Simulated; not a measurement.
**MoS$_{3}$: density, localisation and related maps**

```yaml
crystal:
  lattice:
    - [4.92483, 0.00000, 0.00000]
    - [0.00000, 4.92483, 0.00000]
    - [0.00000, 0.00000, 4.92483]
  atoms:
    - { symbol: Mo, position: [0.00000, 0.00000, 0.00000] }
    - { symbol: Mo, position: [0.50000, 0.50000, 0.50000] }
    - { symbol: S, position: [0.25000, 0.00000, 0.50000] }
    - { symbol: S, position: [0.50000, 0.75000, 0.00000] }
    - { symbol: S, position: [0.75000, 0.00000, 0.50000] }
    - { symbol: S, position: [0.50000, 0.25000, 0.00000] }
    - { symbol: S, position: [0.00000, 0.50000, 0.75000] }
    - { symbol: S, position: [0.00000, 0.50000, 0.25000] }
```

Space group Pm-3n; a structure generated by program, which may or may not match a known phase; computed without spin polarisation.

Method: DFT PBE, scalar-relativistic, plane waves, PAW.

The density is the valence pseudo-density of a PAW calculation; it isn't the true density close to the nuclei.

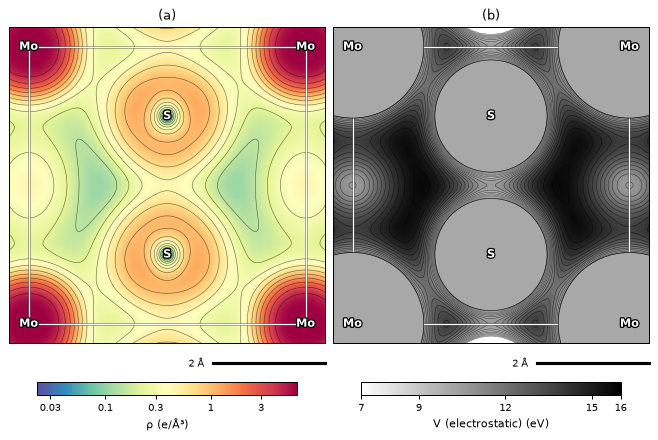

Figure 1. (a) valence charge density (pseudo); (b) electrostatic potential (local pseudopotential plus Hartree) felt by an electron on the (100) plane of the conventional cell. Grey discs cover the atomic cores in the potential map.

> Read the bonding off the picture.

- The section cuts through Mo and S sites.
- Mo–S (2.75 Å): the density is about 0.32 e/Å³ at the midpoint.
- Between the atoms the lowest density in this plane is 0.11 e/Å³.
- Outside the cores the potential energy rises away from the atoms and is highest about 1.7 Å from the nearest atoms; its zero is arbitrary.

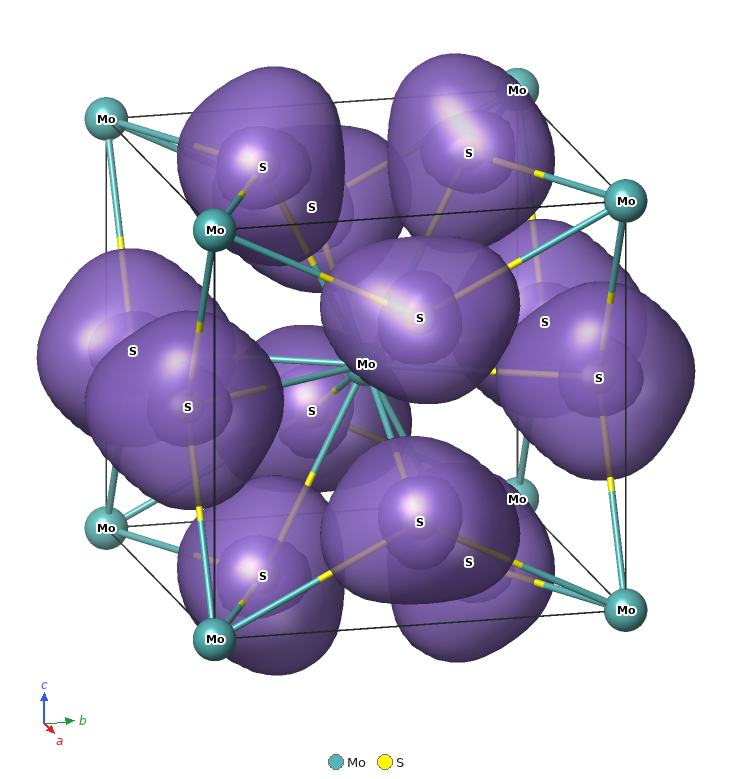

Figure 2. Isosurface of the electron localisation function at 0.65 (purple), seen slightly off an axis. Core shells and regions of very low density are left out. Sticks mark near contacts.

> Identify the bonds, lone pairs and shells in this picture.

The ELF exceeds this value in six regions wrapped around S (the valence shell of each), counted in one cell of 8 atoms. Any copies at cell faces, edges or corners count once. Along the contacts the grid gives the following. Mo–S (2.75 Å): the ELF peaks at about 0.90 in the valence shell of S, 0.8 Å from its nucleus, and is about 0.35 at the midpoint.

> Does the calculation make it a metal, or give it a gap?

It has no gap at the Fermi level in this calculation; for some compounds with open d or f shells that is a failure of the functional, or of the magnetic order tried, and not a property.

The PBE cell relaxation behind this (8 atoms in its input) took 34 s (wall time) on one thread of Arm Neoverse V1, with a peak memory of 0.44 GiB. The command was `dft run input.yaml --threads 1 --pin off --max-ram 2560MiB --backend cpu --events-out ev --progress --plain --runs-dir out`. The host was shared, so the time is rough. The program was a development build.
